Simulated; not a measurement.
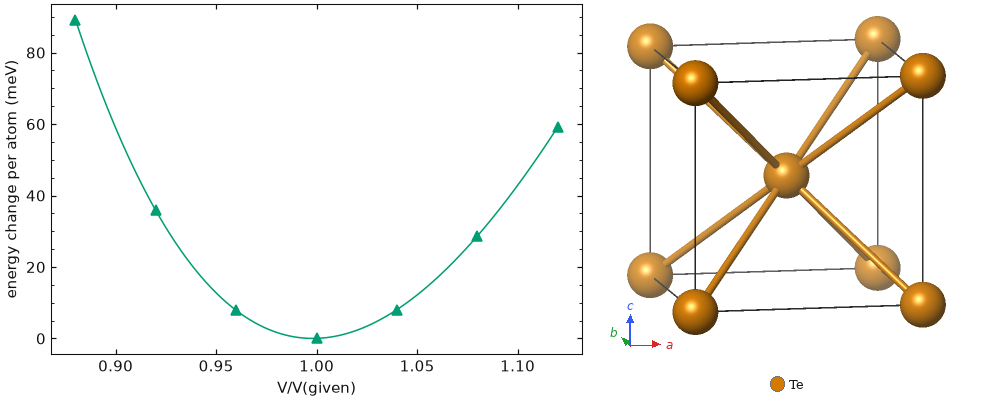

The figure shows the energy change per atom against V/V(given) for Te, space group Im-3m (No. 229). The conventional cell is drawn beside the plot.

Starting cell:
```
CELL_PARAMETERS angstrom
-1.92471 1.92471 1.92471
1.92471 -1.92471 1.92471
1.92471 1.92471 -1.92471
ATOMIC_POSITIONS crystal
Te 0.00000 0.00000 0.00000
```

Calculation: plane-wave DFT, scalar-relativistic PAW made under PBE with cores redone for the functional, no dispersion; the given relaxed cell is scaled uniformly, energy at zero smearing counts from the unscaled cell, pressure at the given Fermi-Dirac smearing is positive in compression. Level: PBE, no spin polarisation.

- wave cutoff: 420 eV
- smearing width: 0.1 eV
- k mesh: 13×13×13

V(given) is 28.52 Å³/atom.

This calculation gives: equilibrium volume 28.47 Å³/atom and bulk modulus 56.0 GPa.

Now the level changes from PBE to r2SCAN, each curve being scaled from that level's own relaxed cell. The second calculation uses wave cutoff 500 eV. Predict the effect.

The equilibrium volume hardly changes (28.47 and 28.53 Å³/atom) and the bulk modulus rises from 56.0 to 58.4 GPa (+4.3 %).

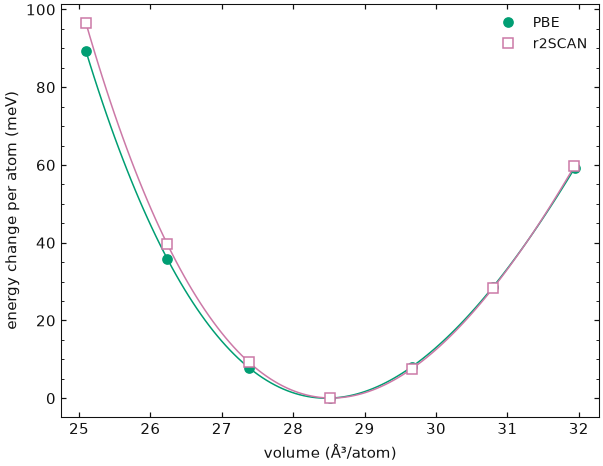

The two results together.

V0 and the bulk modulus come from third-order Birch–Murnaghan fits.

Wall-clock times: PBE equation of state (7 runs), 2.5 to 3.7 s each; r2SCAN equation of state (7 runs), 4 to 6.7 s each. They ran on one thread of Intel Xeon Platinum 8259CL (Skylake/Cascade Lake). Launch command: `dft run input.yaml --threads 1 --pin off --max-ram 3584MiB --backend cpu --events-out ev --progress --plain --runs-dir out`. This isn't a like-for-like benchmark. The hosts were shared with other jobs. The program was a development build.
